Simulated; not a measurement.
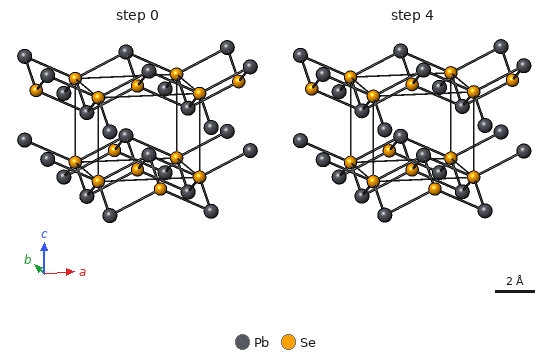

The structure of solid PbSe (built on the PbO type) before (left) and after (right) a relaxation, at one scale.

Style: ball-and-stick. Shown: the cell of the calculation, slightly off an axis.

Case: volume × 1.100.

All numbers below come from DFT PBE, scalar-relativistic, plane waves, PAW.

Input
```yaml
crystal:
  lattice:
    - [5.448700441, 0.0, 0.0]
    - [0.0, 5.448700441, 0.0]
    - [0.0, 0.0, 4.4757821665]
  atoms:
    - { symbol: Pb, position: [0.5, 0.0, 0.2914575563] }
    - { symbol: Pb, position: [0.0, 0.5, 0.7085424437] }
    - { symbol: Se, position: [0.0, 0.0, 0.0] }
    - { symbol: Se, position: [0.5, 0.5, 0.0] }
basis:
  ecutwfc: 420
  ecutrho_ratio: 4
kpoints:
  mp_grid: { grid: [6, 6, 8] }
hamiltonian:
  xc: pbe
scf:
  occupations: { method: gaussian, width: 0.05 }
output:
  forces: true
  stress: true
  eigenvalues: true
relax:
  f_tol: 0.01
  max_steps: 40
  cell: { stress_tol: 0.1, fix: [volume] }
```

Run as
```bash
dft run input.yaml --threads 2 --pin off --max-ram 2662MiB --backend cpu --events-out ev --progress --plain --runs-dir out
```

Q: Describe what moved and what it gained.

A: The energy falls by 2.6 meV per atom in 3 accepted moves (4 points after the start). The largest force component goes from 0.12 to 0.0006 eV/Å. The pressure goes from −1.79 to −0.96 GPa. The SCF was repeated once at an unchanged geometry on a basis and grid sized afresh for the cell, which shifted the energy by less than 0.05 meV per atom at most. The largest moves relative to the cell, 0.045 Å, are those of Pb1 and Pb2. Pb1 goes along −c. Se stays in place. The drawn cell changes at constant volume: a = b 5.449 → 5.398 Å (−0.9 %), c 4.476 → 4.560 Å (+1.9 %). Near-neighbour distances that change, for instance: Pb1–Se3 3.021 → 2.989 Å. The space group stays P4/nmm (No. 129).

Limits of the set-up: without a dispersion correction the spacing of layers or molecules that only dispersion holds together is unreliable.

The PBE fixed-volume relaxation behind this (4 atoms in its input) needed 39 s (wall time) on 2 threads of Arm Neoverse V2, with a peak memory of 0.51 GiB. The host was shared with other jobs. The program was a development build.
